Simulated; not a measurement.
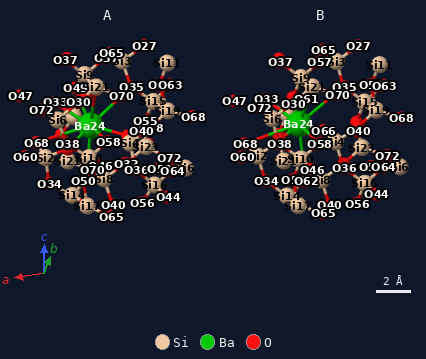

Two geometries of a defect cell of composition Si₂₃BaO₄₈ (cell charge −2), drawn at one scale. One is the start of a relaxation, the other its converged end. Style: ball-and-stick. Shown: the atoms within 5.8 Å of the atom that moves most (axes of the cell of the calculation, reduced to other axes (origin shifted)), from a free direction. Lengths and directions refer to the drawn axes.

Theory: DFT, PBEsol, PAW, plane waves. Settings: plane-wave cutoff 420 eV; k-point mesh 1 × 1 × 1; mesh shifted by (0.25, 0.25, 0.25); no spin polarisation; atoms relaxed in a fixed cell; force threshold 0.03 eV/Å; at most 80 steps.

Which of the two is the end point?

Answer. Structure A is the relaxed one. The largest moves, 1.09 Å, are those of O atoms. Largest moves by element: O 1.09 Å, Si 0.46 Å, Ba 0.36 Å. The lattice vectors keep their values. Near-neighbour distances that change, for instance: Ba–O 1.590 → 2.386 Å, Ba–O 1.628 → 2.415 Å, Ba–O 1.660 → 2.414 Å, Ba–O 1.656 → 2.385 Å. Among the angles between lasting bonds that change: Si–O–Ba 147.0° → 114.1°, Si–O–Ba 146.6° → 114.6°, Si–O–Ba 141.9° → 114.4°. The energy falls by 32.280 eV per cell of the calculation in 12 geometry steps. Largest force component: 26 eV/Å at the start, 0.026 eV/Å at the end. Cost: 8.4 s on 1 × NVIDIA GB200 with 8 threads of Arm Neoverse-V2, peak memory 1.9 GiB.

Limits of the set-up: the cell is charged, on a uniform background, and energies carry no finite-size correction.
